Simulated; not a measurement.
Ni

Input file:

```
crystal:
  lattice:
    - [0.0, 2.6098538327, 2.6098538327]
    - [2.6098538327, 0.0, 2.6098538327]
    - [2.6098538327, 2.6098538327, 0.0]
  atoms:
    - { symbol: Ni, position: [0.125, 0.125, 0.125], spin: 0.93 }
    - { symbol: Ni, position: [0.875, 0.875, 0.875], spin: 0.93 }
hamiltonian:
  xc: r2scan
  pseudopotentials:
    kind: paw
    paw:
      Ni: "pseudopotentials/Ni.paw"
basis:
  ecutwfc: 500
  fft_grid_basis: typed
kpoints:
  mp_grid: { grid: [12, 12, 12], shift: [0, 0, 0] }
magnetization:
  spin_polarized: true
scf:
  occupations: { method: fermi_dirac, width: 0.05 }
  lower_state_search: "off"
output:
  stress: true
  write_density: true
  write_potential: true
  elf: true
  volumetric_format: npy
```

Launched as:

```sh
dft run input.yaml --threads 1 --pin off --max-ram 3584MiB --backend cpu --events-out ev --progress --plain --runs-dir out
```

Below, planes, directions and counts refer to the conventional cell (a = 5.22 Å, b = 5.22 Å, c = 5.22 Å, α = 90.00°, β = 90.00°, γ = 90.00°).

Space group Fd-3m; set up as Ni, diamond; a generated structure, not necessarily the stable one; changed on purpose from its base cell (volume × 1.12); computed pressure about −8 GPa in this cell; spin-polarised.

Method: DFT, r2SCAN, plane waves (500 eV) with PAW, scalar-relativistic.

Q: What can the converged valence pseudo-density, electron localisation function and spin density tell about the bonding?

A: Ni–Ni (2.26 Å): the density is about 0.49 e/Å³ at the midpoint; the ELF is about 0.30 at the midpoint; no shared electron pair shows on this line.
The spin density sits on Ni: +1.0 μB (×8) in one cell of 8 atoms: parallel moments (a ferromagnetic arrangement) in this solution. The cell of the calculation (2 atoms) carries 1.8 μB of net spin moment.

Q: Does the calculation make it a metal, or give it a gap?

A: It has no gap at the Fermi level at this level of theory.

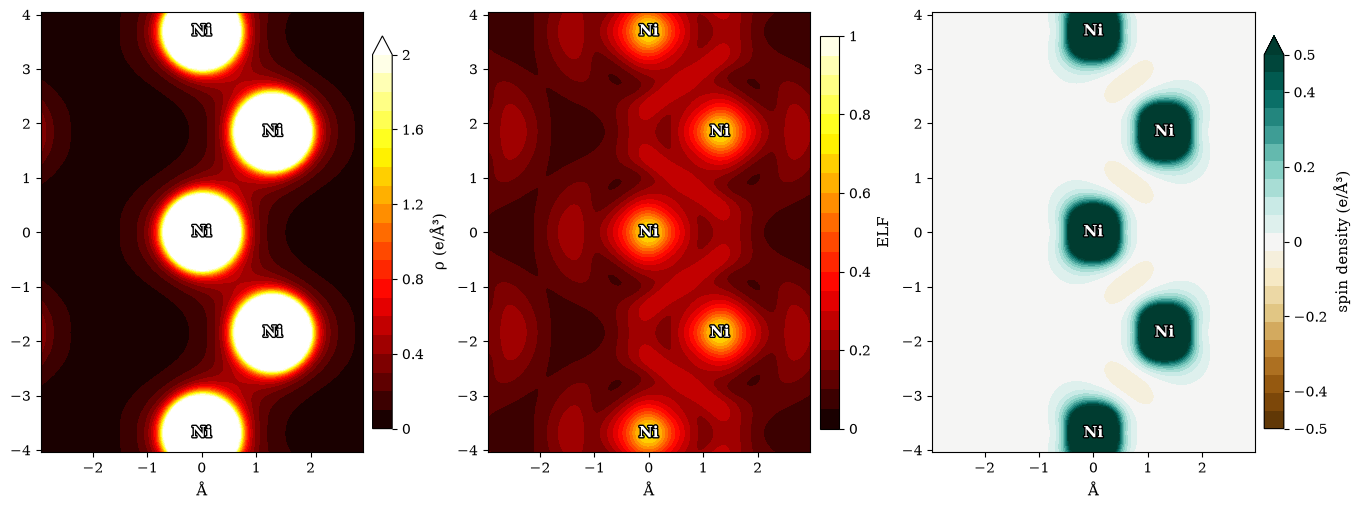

Computed valence pseudo-density, electron localisation function and spin density on the (110) plane of the conventional cell, in this order. 

In a PAW calculation such maps are meaningful between the atoms, not at the nuclei.

The r2SCAN equation of state behind this (2 atoms in its input) took 51 s (wall time) on one thread of Intel Xeon Platinum 8259CL (Skylake/Cascade Lake). The host was shared, so the time is rough. The program was a development build.
